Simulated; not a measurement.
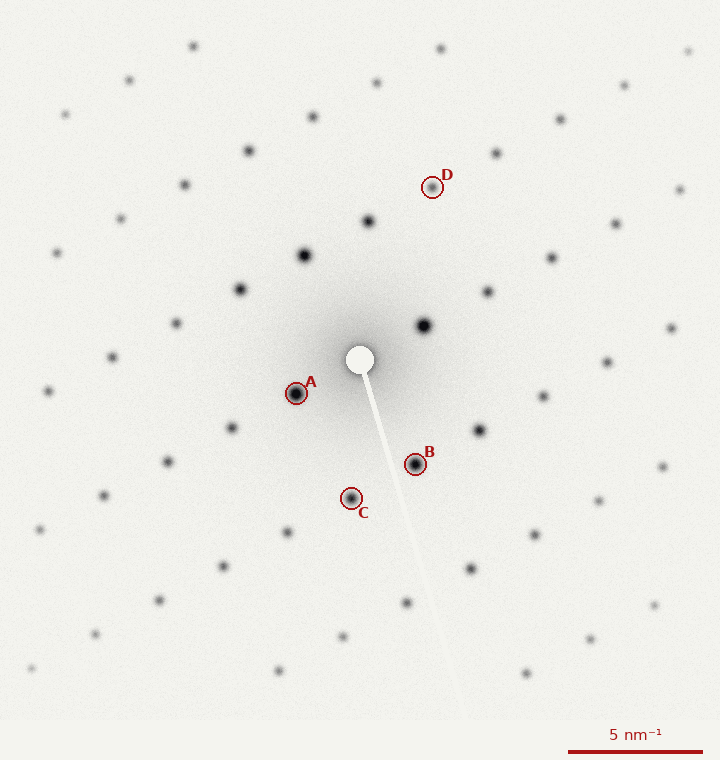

Kinematic zone-axis pattern, calculated for 200 keV electrons with B = 0.5 Å². The zone axis points towards the electron source and the pattern is seen from the source side.

ThP, space group F-43m (No. 216), a = 6.37 Å. Structure: the end point of a relaxation with DFT PBEsol, scalar-relativistic, plane waves, PAW; the starting structure was generated, so it need not be a known form of this composition.

Spot A is indexed -1 1 1 and spot B 0 -2 2.

Give hkl for C, D.

C = A + B = -1 -1 3 (d = 1.922 Å). D = −2A − B = 2 0 -4 (d = 1.425 Å).

Give [uvw].

The cross product of A and B is parallel to [211]; every spot obeys hu + kv + lw = 0.

What are the spacings of A and B and the angle between them?

d(A) = 3.680 Å, d(B) = 2.254 Å, and the angle is 90.0°.

The PBEsol elastic-constant run behind this (2 atoms in its input) needed 39 s of wall time on 4 threads (processor not recorded). The program was a development build.
